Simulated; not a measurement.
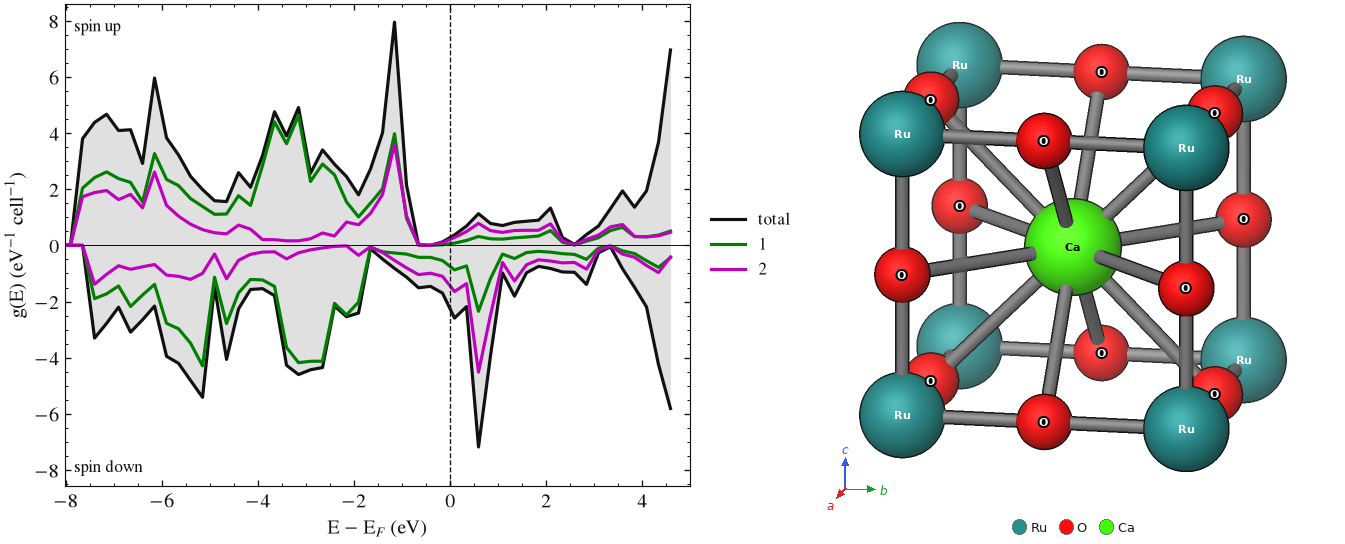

Density of states, beside the structure. Energies are counted from the Fermi level. The partial curves are projected on Löwdin-orthogonalised atomic shells; they sum to less than the total at higher energies, where shells without a projector contribute. Spin-down states are drawn negative.

Structure: CaRuO3, space group Pm-3m (No. 221), 10 atoms in the cell, a structure borrowed from another compound.

Computed with an electronic-structure code: DFT with r2SCAN, PAW plane waves, Ueff = 1.28 eV on Ru d, spin-polarised, 5×5×5 k mesh, 500 eV cutoff, Fermi-Dirac smearing of 0.1 eV.

The numbered curves are projections. Which is which? The candidates: O, Ru.

Answer. 1 is O; 2 is Ru.

What is the density of states at the Fermi level?

Answer. It is a metal. The density of states at the Fermi level is about 2.4 per eV and cell (mean within 0.25 eV), or 0.24 per atom.

The structure was built from a prototype or by substitution, so it need not be a known phase. The cell is at −14 GPa in this functional.

Timing: the run behind this (10 atoms in its input) took 99 s of wall time on 2 threads (processor not recorded). The program was a development build.
